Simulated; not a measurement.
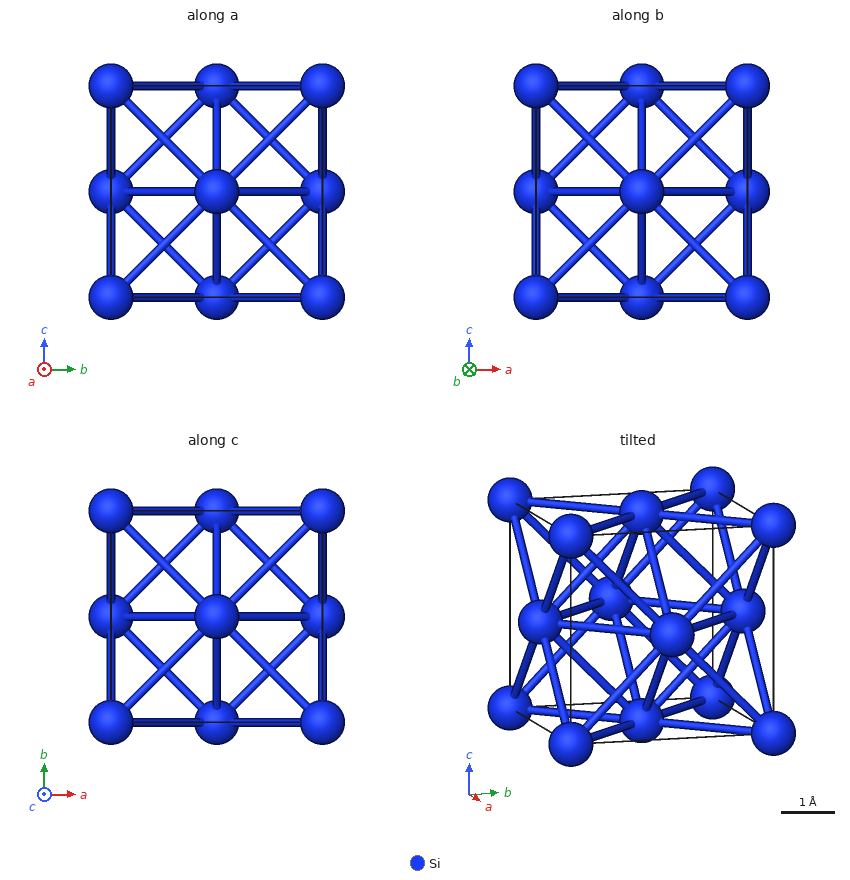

An orthographic ball-and-stick view of the structure, along the a axis, along the b axis, along the c axis and slightly off an axis. The conventional unit cell is drawn as a box.

Lattice parameters: a = 4.0498 Å, b = 4.0498 Å, c = 4.0498 Å, α = 90.000°, β = 90.000°, γ = 90.000°.

**Give the atomic positions as a CIF in P1 with every atom of the cell.**

```cif
data_structure
_symmetry_space_group_name_H-M 'P 1'
_symmetry_Int_Tables_number 1
_cell_length_a 4.0498
_cell_length_b 4.0498
_cell_length_c 4.0498
_cell_angle_alpha 90.000
_cell_angle_beta 90.000
_cell_angle_gamma 90.000
_cell_volume 66.42
loop_
_atom_site_label
_atom_site_type_symbol
_atom_site_fract_x
_atom_site_fract_y
_atom_site_fract_z
_atom_site_occupancy
Si1 Si 0.0000 0.0000 0.0000 1
Si2 Si 0.0000 0.5000 0.5000 1
Si3 Si 0.5000 0.0000 0.5000 1
Si4 Si 0.5000 0.5000 0.0000 1
```

Origin of the cell: a structure type filled with this element by a generator (whether the element takes this form wasn't checked). A relaxation with DFT, BLYP, plane waves (420 eV) with PAW, scalar-relativistic gave the geometry drawn.

The BLYP relaxation behind this needed 4.1 s of wall time on 2 threads of Intel Xeon Platinum 8259CL (Skylake/Cascade Lake). The host was shared, so the time is rough. The program was a development build.
